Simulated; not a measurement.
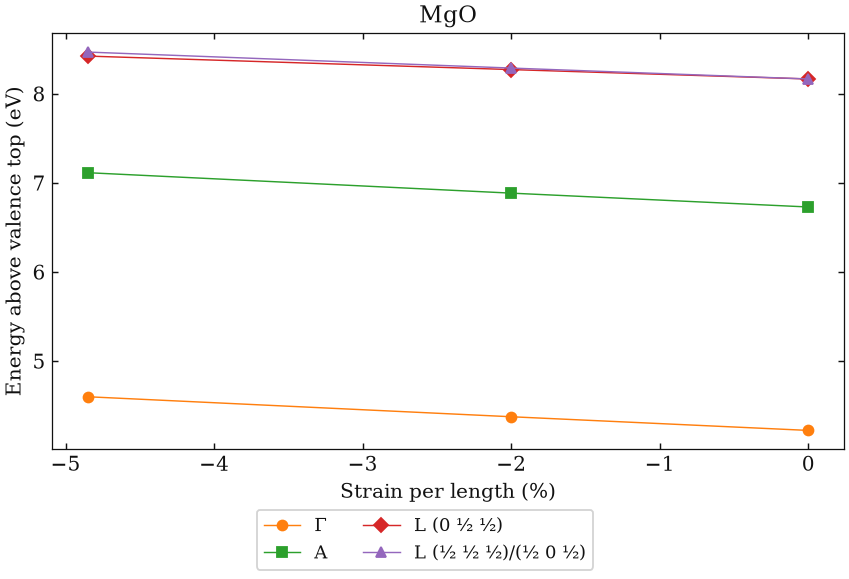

Lowest conduction level at each named k point, counted from the valence-band top at Γ.

System: wurtzite MgO, space group P6_3mc (No. 186), 4 atoms in the cell, relaxed with r2SCAN; unstrained, a = 3.288 Å, c = 5.034 Å (hexagonal axes). The cell is strained along x with the other two lengths held, and the atoms are relaxed again with r2SCAN. Points keep the names of the unstrained cell; those that the strain makes unlike carry their reduced coordinates. Method: r2SCAN, built-in PAW set, no spin polarisation, no spin-orbit coupling, 12×12×6 k mesh, 500 eV cutoff.

How does the strain split the L points of the conduction band?

Unstrained, the L points are equivalent. At −4.85 % the lowest conduction level is 8.42 eV at L (0 ½ ½) and 8.47 eV at L (½ ½ ½)/(½ 0 ½) above the valence top, a splitting of 0.04 eV, or 9 meV for each 1 % of strain on average.

Which of these conduction levels is lowest, and does that change?

The lowest is the one at Γ, over the whole range, so among these points the gap stays direct.

The values:
```
 strain  Γ (eV)  A (eV)  L (0 ½ ½) (eV)  L (½ ½ ½)/(½ 0 ½) (eV)
−4.85 %    4.60    7.12            8.42                    8.47
   −2 %    4.38    6.89            8.27                    8.29
    0 %    4.22    6.73            8.17                    8.17
```

The PAW data sets were made with another functional. LDA, GGA and most meta-GGA functionals understate gaps. The usual form of MgO is rocksalt.

Run times: 3 timed runs behind this (r2SCAN single point; inputs of 4 atoms) needed 5.6 to 11 s of wall time each, on 4 threads of Arm Neoverse V1 (where recorded). Launch command of the longest: `dft run input.yaml --threads 4 --pin off --max-ram 4608MiB --backend cpu --events-out ev --progress --plain --runs-dir out`. Some hosts were shared, and the program was a development build.
